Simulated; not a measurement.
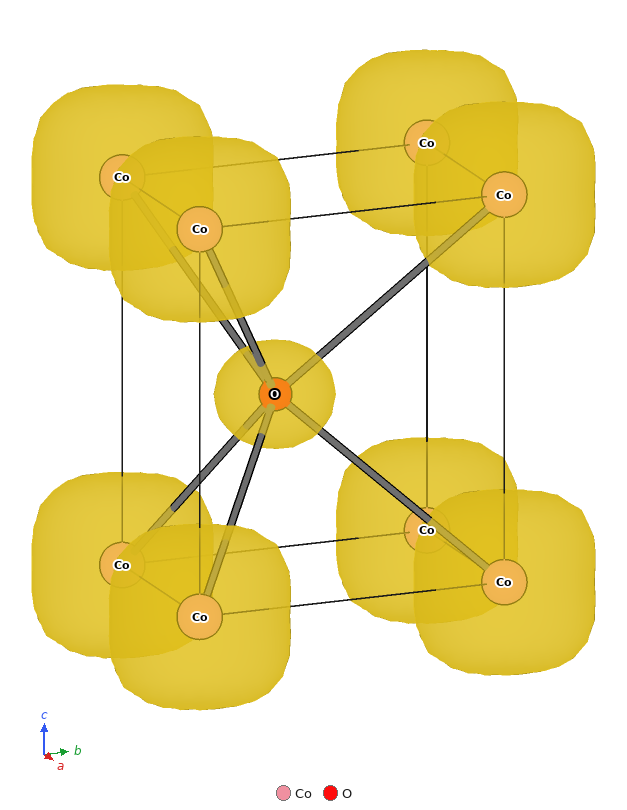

*CoO. Isosurface of the spin density at +0.4 e/Å³ (yellow), seen slightly off an axis. Sticks mark near contacts.*

Space group P-6m2; a generated structure, not necessarily the stable one; built by placing these elements on a known structure type; spin-polarised.

Method: Kohn-Sham DFT of a periodic cell, PBE with D4, built-in PAW.

In a PAW calculation such maps are meaningful between the atoms, not at the nuclei.

### Describe the spin distribution.

The largest spin moments sit on Co: +2.5 μB in one cell of 2 atoms, with smaller moments on other sites: O (up to +0.43 μB): parallel main moments (a ferromagnetic arrangement) in this solution. The cell of the calculation (2 atoms) carries 3.0 μB of net spin moment.

Timing: the PBE+D4 cell relaxation behind this (2 atoms in its input) took 39 s of wall time on 2 threads of Arm Neoverse V2, with a peak memory of 0.35 GiB. The host was shared, so the time is rough. The program was a development build.
